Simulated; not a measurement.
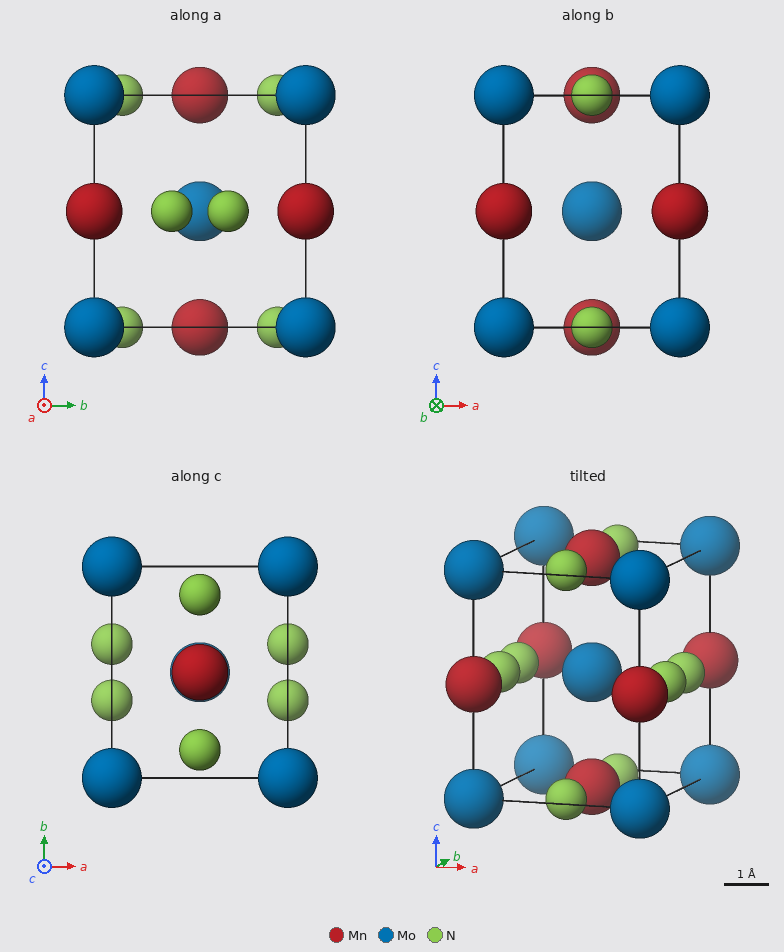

The crystal in a spheres-only representation, seen along the a axis, along the b axis, along the c axis and slightly off an axis. Lines trace the edges of the conventional unit cell.

Lattice parameters: a = 4.0523 Å, b = 4.8685 Å, c = 5.3463 Å, α = 90.000°, β = 90.000°, γ = 90.000°.

Question: Express the structure as a CIF in P1 with every atom of the cell, with free fractional coordinates to two decimals.

Answer:
```cif
data_structure
_symmetry_space_group_name_H-M 'P 1'
_symmetry_Int_Tables_number 1
_cell_length_a 4.0523
_cell_length_b 4.8685
_cell_length_c 5.3463
_cell_angle_alpha 90.000
_cell_angle_beta 90.000
_cell_angle_gamma 90.000
_cell_volume 105.47
loop_
_atom_site_label
_atom_site_type_symbol
_atom_site_fract_x
_atom_site_fract_y
_atom_site_fract_z
_atom_site_occupancy
Mn1 Mn 0.00 0.00 0.50 1
Mo1 Mo 0.00 0.00 0.00 1
N1 N 0.00 0.37 0.50 1
N2 N 0.00 0.63 0.50 1
Mn2 Mn 0.50 0.50 0.00 1
Mo2 Mo 0.50 0.50 0.50 1
N3 N 0.50 0.87 0.00 1
N4 N 0.50 0.13 0.00 1
```

Its origin is a random cell made by a generator, so it need not be a real form of the compound. A relaxation with DFT PBE, scalar-relativistic, plane waves, PAW gave the geometry drawn.

Cost: the PBE cell relaxation behind this (4 atoms in its input) needed 4.7 min of wall time on one thread of Intel Xeon 6975P-C (Granite Rapids), with a peak memory of 1.1 GiB. The command was `dft run input.yaml --threads 1 --pin off --max-ram 2560MiB --backend cpu --events-out ev --progress --plain --runs-dir out`. The host was shared, so the time is rough. The program was a development build.
